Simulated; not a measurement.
System: Sc (space group Fm-3m).

Calculation: plane-wave DFT, scalar-relativistic PAW made under PBE with cores redone for the functional, no dispersion; the given relaxed cell is scaled uniformly, energy at zero smearing counts from the unscaled cell, pressure at the given Fermi-Dirac smearing is positive in compression. All runs: no spin polarisation.

- smearing width: 0.1 eV
- k mesh: 13×13×13

Settings that differ: r2SCAN: wave cutoff 500 eV; PBE: wave cutoff 420 eV; V(given) differs: r2SCAN 25.19 Å³/atom, PBE 24.75 Å³/atom.

What does the calculation give for the pressure against V/V(given), with one curve for each functional? The cases: r2SCAN; PBE.

The fitted equilibrium volumes, smallest first, are PBE 24.65, r2SCAN 25.10 Å³/atom. The fitted bulk moduli, smallest first, are PBE 51.1, r2SCAN 52.5 GPa. For r2SCAN, the pressure falls from 7.94 GPa at V/V(given) 0.88 to −5.09 GPa at 1.12, and changes sign near 1.00. For PBE, the pressure falls from 7.96 GPa at V/V(given) 0.88 to −4.80 GPa at 1.12, and changes sign near 1.00.

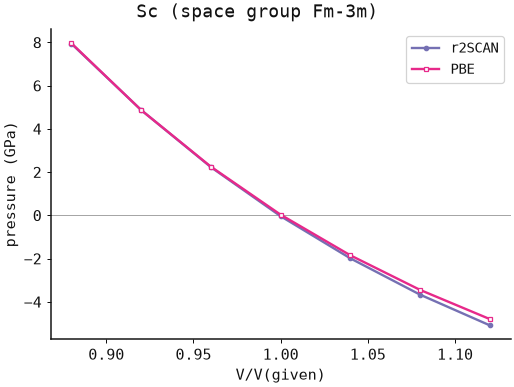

Wall times: PBE equation of state (7 runs), 2.1 to 3.5 s each; r2SCAN equation of state (7 runs), 3.3 to 7.8 s each. They ran on one thread of Intel Xeon Platinum 8259CL (Skylake/Cascade Lake). Each time covers all that its run computed. The hosts were shared, so the times are rough. The program was a development build.
